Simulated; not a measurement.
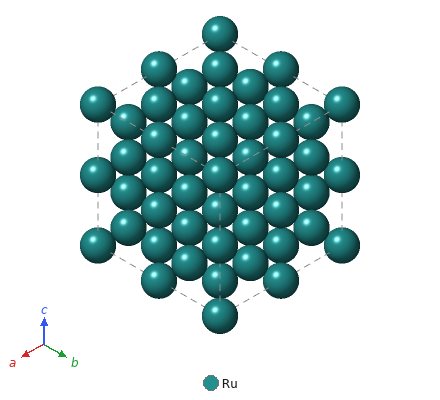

Ru (Fm-3m, No. 225): the geometry relaxed with DFT, LDA (PW92), plane waves (420 eV) with PAW, scalar-relativistic; the starting structure was generated, so it need not be a known form of this composition.

```cif
data_structure
_symmetry_space_group_name_H-M 'Fm-3m'
_symmetry_Int_Tables_number 225
_cell_length_a 3.7474
_cell_length_b 3.7474
_cell_length_c 3.7474
_cell_angle_alpha 90.000
_cell_angle_beta 90.000
_cell_angle_gamma 90.000
_cell_volume 52.62
loop_
_atom_site_label
_atom_site_type_symbol
_atom_site_symmetry_multiplicity
_atom_site_Wyckoff_symbol
_atom_site_fract_x
_atom_site_fract_y
_atom_site_fract_z
_atom_site_occupancy
Ru1 Ru 4 a 0.00000 0.00000 0.00000 1
```

Q: What will a map of the projected electrostatic potential along [111] show? Computed as the sum of neutral-atom potentials (tabulated electron scattering factors, B = 0.5 Å²) projected along the beam and smoothed by 0.25 Å; brighter is more positive.

A: The columns repeat on a hexagonal net with a repeat of 1.53 Å (plane group p6mm). All columns are alike (Ru). The shortest distance between visible columns is 1.53 Å in projection. Along the beam the structure repeats every 6.49 Å (by the cell; the image doesn't show it).

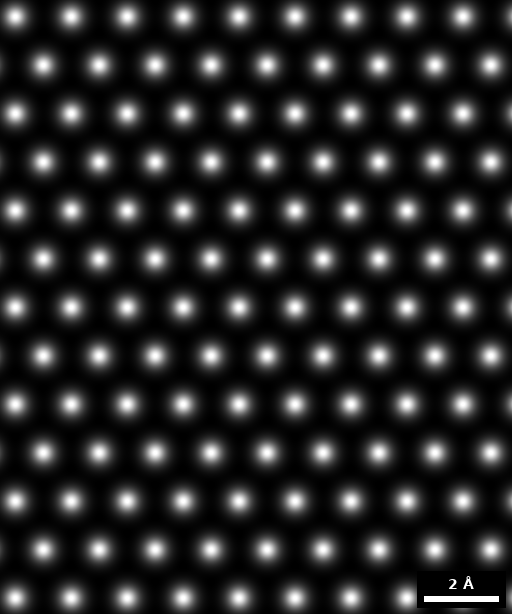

The simulated image.

Q: What mean inner potential do neutral atoms give for this crystal?

A: About 35 V (the sum of the forward scattering factors over the cell volume; bonding usually lowers the true value).

Cost: the run behind this took 2.2 s (wall time) on 2 threads of Arm Neoverse V2. The host was shared, and the program was a development build.
